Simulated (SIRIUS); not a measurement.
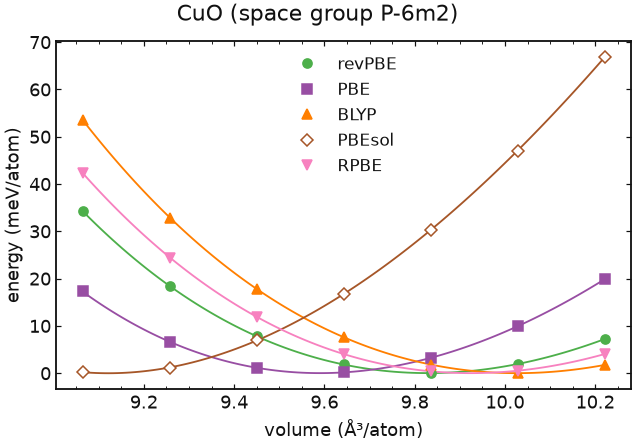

How it was computed, with SIRIUS 7.12.0: all-electron LAPW DFT, no spin polarisation; energies at scaled volumes of the given cell, shape and fractions fixed, counted from the fit's minimum, third-order Birch-Murnaghan fit. All runs: no spin polarisation.

- k mesh: 6×6×5
- occupations: Fermi–Dirac
- smearing width: 0.05 eV
- potentials: all electron FP LAPW

Energy against volume, with one curve for each functional, for CuO (space group P-6m2).

The fitted equilibrium volumes, smallest first, are PBEsol 9.121, PBE 9.590, revPBE 9.829, RPBE 9.924, BLYP 10.027 Å³/atom. The fitted bulk moduli, smallest first, are RPBE 153.8, BLYP 153.9, revPBE 158.7, PBE 172.5, PBEsol 199.5 GPa.

Limits of the calculation: coarse k mesh; the atomic fractions, and in a volume scan the shape, are frozen while scaling, which makes layered, chain and framework solids too stiff.

Time and hardware: 5 timed runs behind this (inputs of 2 atoms) needed 3.2 to 3.5 min of wall time each (median 3.3 min), on 2 threads of Arm Neoverse V2. The hosts were shared, so the times are rough.
